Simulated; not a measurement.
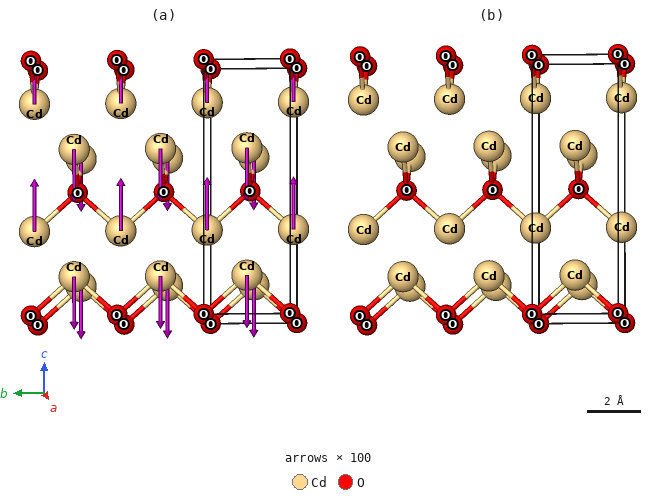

The structure of crystalline Cd2O (built on the tetragonal zirconia_137 type) (coarse preliminary run) before (left) and after (right) a relaxation, at one scale. The purple arrows give the displacements (the part carried along by the change of the cell is left out), magnified 100 times.

Style: ball-and-stick. Shown: the cell of the calculation, repeated 1 × 3 × 1 with one cell outlined, from a free direction.

Case: anti-tetragonal zirconia type (P4_2/nmc, No. 137).

Theory: DFT r2SCAN, scalar-relativistic, plane waves, PAW.

Input
```yaml
crystal:
  lattice:
    - [3.2910774251, 0.0, 0.0]
    - [0.0, 3.2910774251, 0.0]
    - [0.0, 0.0, 9.7379090439]
  atoms:
    - { symbol: Cd, position: [0.0, 0.5, 0.1512614732] }
    - { symbol: Cd, position: [0.0, 0.5, 0.6512614732] }
    - { symbol: Cd, position: [0.5, 0.0, 0.3487385268] }
    - { symbol: Cd, position: [0.5, 0.0, 0.8487385268] }
    - { symbol: O, position: [0.0, 0.0, 0.0] }
    - { symbol: O, position: [0.5, 0.5, 0.5] }
basis:
  ecutwfc: 500
kpoints:
  mp_grid: { grid: [6, 6, 2] }
hamiltonian:
  xc: r2scan
scf:
  occupations: { method: gaussian, width: 0.1 }
  lower_state_search: "off"
output:
  forces: true
  stress: true
  eigenvalues: true
relax:
  adjacent_minimum: "off"
  f_tol: 0.04
  max_steps: 70
  cell: { stress_tol: 0.4 }
```

Command:
```bash
dft run input.yaml --threads 1 --pin off --max-ram 2560MiB --backend cpu --events-out ev --progress --plain --runs-dir out
```

Question: Describe what moved and what it gained.

Answer: The largest moves relative to the cell, 0.020 Å, are those of Cd1, Cd2, Cd3 and Cd4. Cd3 goes along +c. O stays in place. The drawn cell changes as follows: a = b 3.291 → 3.277 Å (−0.4 %), c 9.738 → 9.905 Å (+1.7 %); the volume changes by +0.9 %. The space group stays P4_2/nmc (No. 137). The energy falls by 2.7 meV per atom in 1 accepted move (3 points after the start). Largest force component: 0.15 eV/Å at the start, 0.0089 eV/Å at the end. The pressure goes from 0.50 to −0.04 GPa. The line search rejected the trial step at point 1 of the run, counted from 0. The SCF was repeated once at an unchanged geometry on a basis and grid sized afresh for the cell, which shifted the energy by 0.1 meV per atom at most.

The r2SCAN cell relaxation behind this (6 atoms in its input) needed 1.8 min of wall time on one thread (processor not recorded). The program was a development build.
